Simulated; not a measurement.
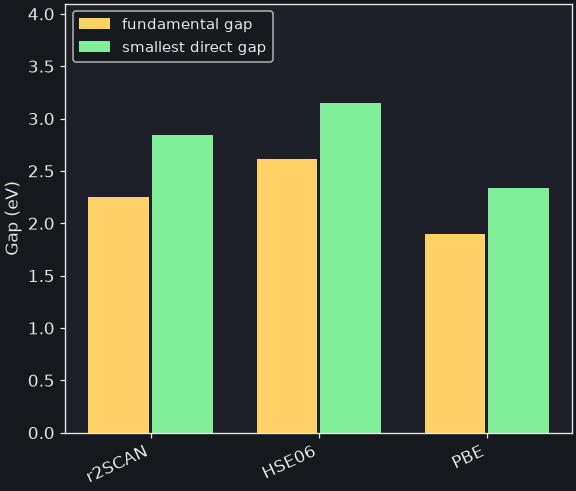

Gaps of AlP, space group P6_3mc (No. 186), 4 atoms in the cell, wurtzite type, uniaxial (z) strain −1.5%, at several levels of theory on one cell (plane waves and PAW; edges over the mesh and the special points).

Question: How does the gap depend on the level, and does its kind change?

Answer: In rising order: PBE 1.90 eV, r2SCAN 2.25 eV and HSE06 2.62 eV. It is indirect at every level.

Run times: 3 timed runs behind this (inputs of 4 atoms) took 2.6 to 80 s of wall time each, on 4 threads of Intel Xeon at 2.7 GHz. The hosts were shared, so the times are rough. The program was a development build.
